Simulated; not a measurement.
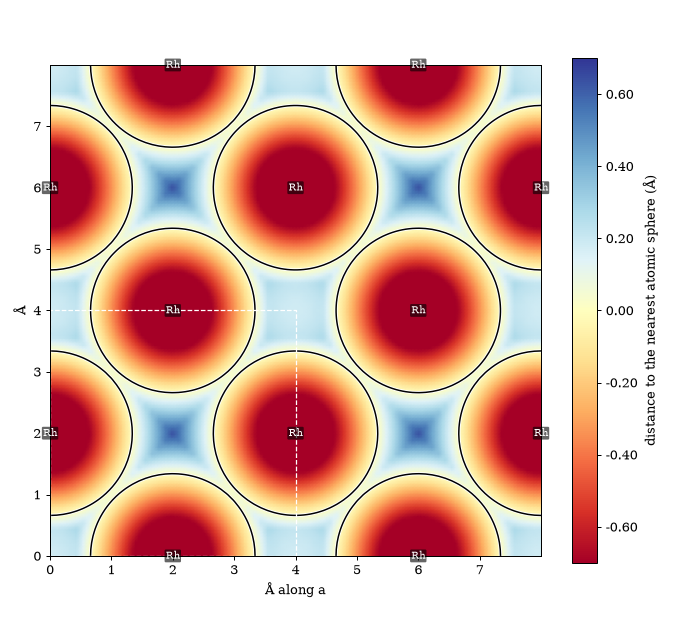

Map of the distance to the nearest atomic sphere in CeRh₃ (Pm-3m, No. 221), computed on the section z = 0.500 (parallel to a and b; the dashed line is one cell). The black line marks the spheres' surfaces; positive values are empty space; unlabelled circles belong to atoms above or below the section.

Atoms are hard spheres with metallic radii: Ce 1.82 Å, Rh 1.34 Å.

Origin of the cell: the input geometry of an electronic-structure calculation (not necessarily at equilibrium).

```xyz
4
Lattice="3.9991 0.0000 0.0000 0.0000 3.9991 0.0000 0.0000 0.0000 3.9991" Properties=species:S:1:pos:R:3 pbc="T T T"
Ce    0.0000    0.0000    0.0000
Rh    0.0000    1.9995    1.9995
Rh    1.9995    1.9995    0.0000
Rh    1.9995    0.0000    1.9995
```

### Where is the largest hole in this section, and how large is it?

At 0.500, 0.500, 0.500 (fractional), where the distance reaches 0.66 Å; it is enclosed by 6 Rh in an octahedral arrangement. It is the largest hole of the crystal.

### How much of the crystal lies outside the spheres?

About 18 % of the cell's volume, and 30 % of this section's area.

### What can pass through?

The largest sphere that fits anywhere has a diameter of 1.32 Å; the largest that can travel through the crystal, about 0.3 Å.

The calculation behind this (4 atoms in its input, 2 SCF iterations) needed 27 s of wall time on 4 threads (processor not recorded). Launch command: `dft run input.yaml --threads 4 --pin off --max-ram 4096MiB --backend cpu --events-out ev --progress --plain --runs-dir out`. The program was a development build.
